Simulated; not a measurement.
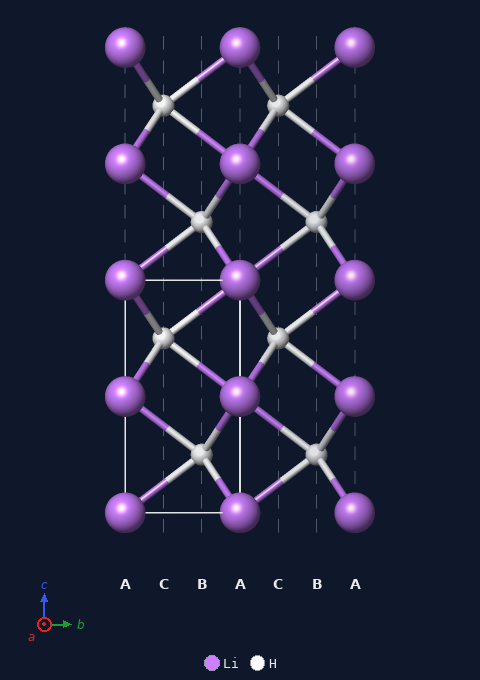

Projection along an edge of the hexagonal mesh, stacking direction c upwards. The dashed lines mark the three columns A (0, 0), B (1/3, 2/3) and C (2/3, 1/3). The sequence starts with the first layer at or above the cell's origin.

The compound is LiH, taken as coordinates from a relaxation with DFT PBE, scalar-relativistic, plane waves, PAW; the starting structure was generated, so it need not be a known form of this composition.

**List the layers of one repeat.**

Li(A) – H(B) – Li(A) – H(C) (four layers in 4.88 Å).

**How are the H layers alone stacked?**

H layers alone: BC, the hexagonal close-packed type.

**Which positions between or in the H layers do the other atoms fill?**

Li: two octahedral sites in each hexagonal cell.

Timing: the PBE cell relaxation behind this (4 atoms in its input) needed 5.5 s (wall time) on one thread of Arm Neoverse V1, with a peak memory of 0.28 GiB. The host was shared, so the time is rough. The program was a development build.
